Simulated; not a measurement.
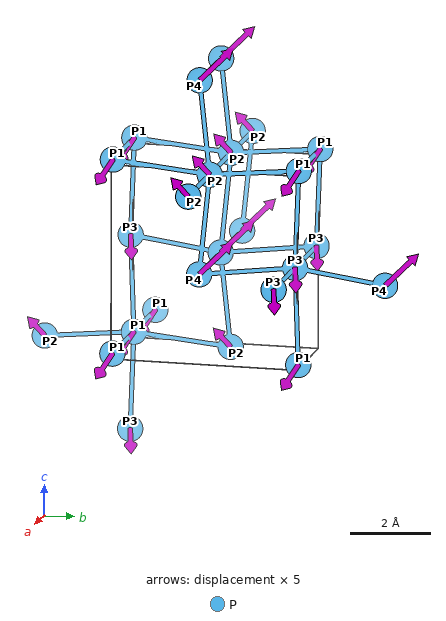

A relaxation of solid P (a generated structure, set up in P1) (coarse preliminary run). The starting structure is drawn; purple arrows show the displacements (the part carried along by the change of the cell is left out), magnified 5 times.

The picture is a ball-and-stick view of the cell of the calculation, reduced to other axes, seen slightly off an axis. Lengths and directions refer to the drawn axes.

Theory: DFT PBE, scalar-relativistic, plane waves, PAW.

Input
```yaml
crystal:
  lattice:
    - [-0.0138521104, -2.4046119511, -0.027760136]
    - [-5.0032733872, -0.0277042207, 0.0314662522]
    - [0.0314662522, -0.0555202719, -4.7687599282]
  atoms:
    - { symbol: P, position: [-0.0344390602, 0.0322739785, 0.0118950211] }
    - { symbol: P, position: [0.0141152879, -0.0210591727, 0.5272520183] }
    - { symbol: P, position: [1.0458459133, 0.5218686208, -0.015791444] }
    - { symbol: P, position: [0.974477859, 0.4669165734, 0.4766444046] }
basis:
  ecutwfc: 420
kpoints:
  mp_grid: { grid: [8, 4, 4] }
hamiltonian:
  xc: pbe
scf:
  occupations: { method: gaussian, width: 0.2 }
  lower_state_search: "off"
output:
  forces: true
  stress: true
  eigenvalues: true
relax:
  adjacent_minimum: "off"
  f_tol: 0.025
  max_steps: 60
  cell: { stress_tol: 0.25 }
```

Command:
```bash
dft run input.yaml --threads 1 --pin off --max-ram 2560MiB --backend cpu --events-out ev --progress --plain --runs-dir out
```

### What happened in the run?

Over 8 accepted moves (13 points after the start) the energy falls by 0.337 eV per cell of the calculation. Largest force component: 0.59 eV/Å at the start, 0.0012 eV/Å at the end. The pressure goes from 3.52 to −0.02 GPa. The line search rejected the trial steps at points 5, 7, 9, 11 of the run, counted from 0. The SCF was repeated once at an unchanged geometry on a basis and grid sized afresh for the cell, which shifted the energy by 0.6 meV per cell of the calculation at most. The atom that moves furthest relative to the cell is P4 (0.24 Å along [−1 1 1]). Cell: a 2.405 → 2.453 Å (+2.0 %), b 4.769 → 4.882 Å (+2.4 %), c 5.003 → 4.912 Å (−1.8 %), α 90.7° → 90.0°, β 90.6° → 90.0°, γ 91.3° → 90.0°. Volume +2.5 %. Among the contacts that change: P3–P4 2.371 → 2.535 Å, P2–P4 2.573 → 2.456 Å, P1–P3 2.560 → 2.454 Å, P3–P4 (another image) 2.443 → 2.347 Å. Bond angles that change, for instance: P3–P4–P3 164.4° → 180.0°, P1–P2–P1 166.1° → 180.0°, P2–P4–P3 102.9° → 90.0°. The space group (tolerance 0.01 Å) goes from P1 (No. 1) to P4/mmm (No. 123). Cost: 86 s on 1 thread of Arm Neoverse V2, on a shared host, peak memory 0.34 GiB.
